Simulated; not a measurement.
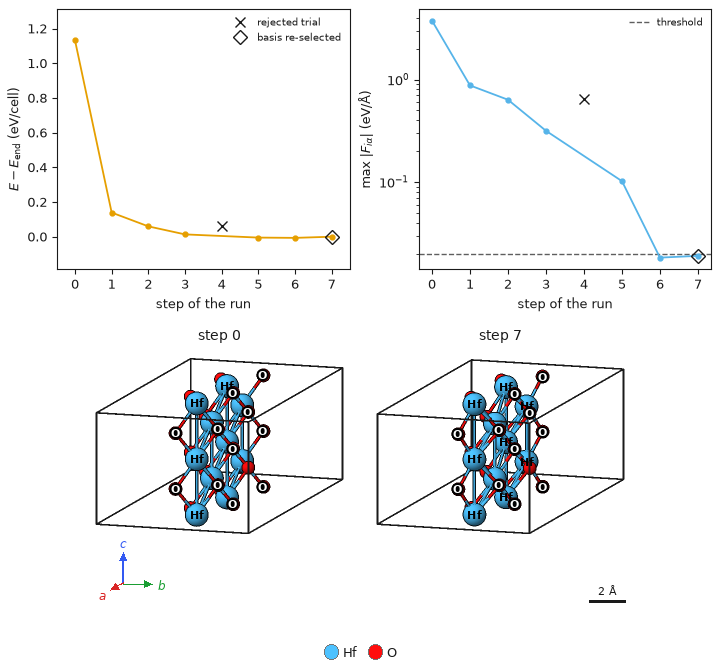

First and last geometry of a relaxation of a wire of composition HfO2, with the history of the run. The picture is a ball-and-stick view of the 2 repeat of the cell, with the vacuum cut short, seen slightly off an axis.

Case: zigzag ribbon, 4 formula units a period, edge spins opposed.

These are results of DFT PBEsol, scalar-relativistic, plane waves, PAW, not measurements. Set-up: plane-wave cutoff 420 eV; k-point mesh 1 × 1 × 17; occupations gaussian; smearing width 0.05 eV; collinear spin; cell relaxed at fixed a, b, alpha, beta, gamma; force threshold 0.02 eV/Å; at most 45 steps.

**Did the run converge, and what did it change?**

It converged. The largest moves relative to the structure's centre, 0.21 Å, are those of Hf atoms. Largest moves by element: Hf 0.21 Å, O 0.11 Å. Along the periodic axis the drawn cell goes c 6.438 → 6.370 Å (−1.0 %). Some distances before and after: Hf–O 2.094 → 1.967 Å, Hf–O 2.094 → 1.990 Å, Hf–O 2.094 → 2.187 Å, Hf–O 2.094 → 2.019 Å. Bond angles that change, for instance: Hf–O–Hf 100.4° → 108.1°, Hf–O–Hf 100.4° → 93.5°, Hf–O–Hf 100.4° → 95.8°. Over 5 accepted moves (7 points after the start) the energy falls by 1.132 eV per cell of the calculation. Largest force component: 3.8 eV/Å at the start, 0.019 eV/Å at the end. The line search rejected the trial step at point 4 of the run, counted from 0. The SCF was repeated once at an unchanged geometry on a basis and grid sized afresh for the cell, which shifted the energy by 6.7 meV per cell of the calculation at most. The program noted that the starting moments weren't kept. The run took 7.7 min on 4 threads of Arm Neoverse V2 (shared host), peak memory 2.2 GiB.
